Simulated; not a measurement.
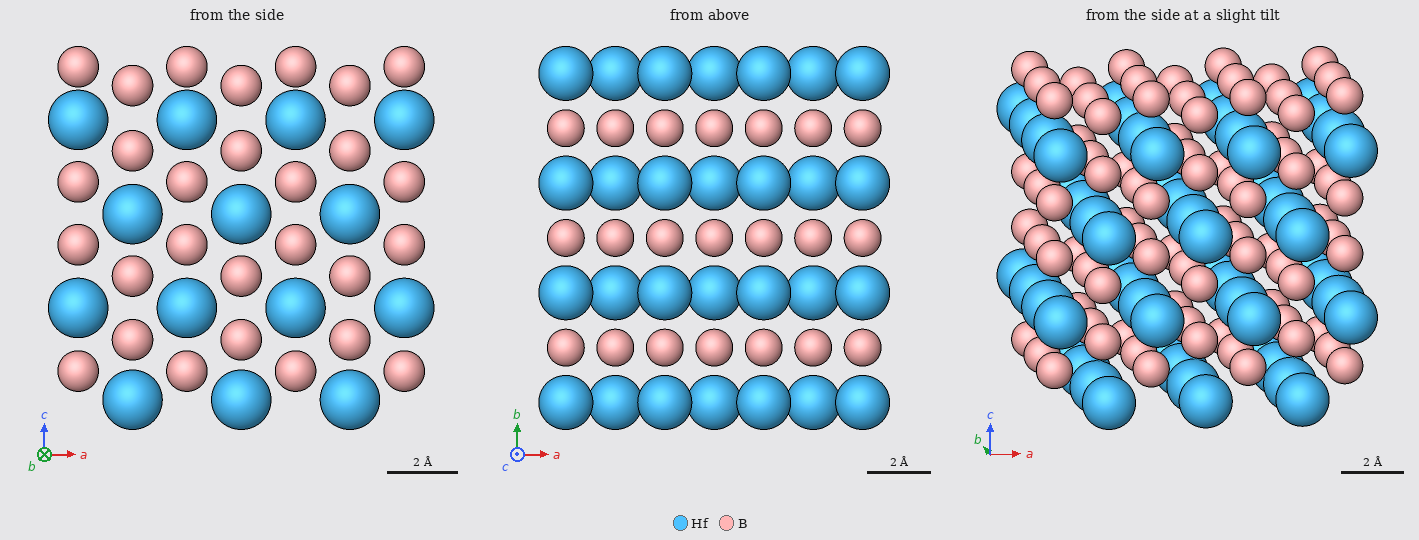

A spheres-only picture of a periodic slab, seen from the side, from above and from the side at a slight tilt. The surface normal points up in side views; the vacuum is left out. 3×3 cells are drawn in the plane, with atoms at the edges repeated.

The cell holds 4 Hf, 8 B. The slab was cut from bulk HfB2 (P6/mmm).

Q: Read the thickness off the scale bar.

A: About 10 Å from the lowest to the highest atom.

Q: What facet is shown?

A: (1 0 0).

Setup: DFT PBE, scalar-relativistic, plane waves, PAW; a kinetic-energy cutoff of 420 eV, k-grid 11×10×1, Gaussian smearing of 0.1 eV, no spin polarisation.

Q: Predict the work functions of both surfaces.

A: 4.79 eV at the top and 3.94 eV at the bottom.

Provenance: a structure type filled with these elements by a generator (whether the compound takes this form wasn't checked); a slab was cut from it. The atoms were relaxed in a fixed cell with the program, DFT PBE, scalar-relativistic, plane waves, PAW.

Time and hardware: the PBE relaxation behind this (12 atoms in its input) took 5.3 min of wall time on 2 threads of Arm Neoverse V2, with a peak memory of 0.97 GiB. The host was shared, and the program was a development build.
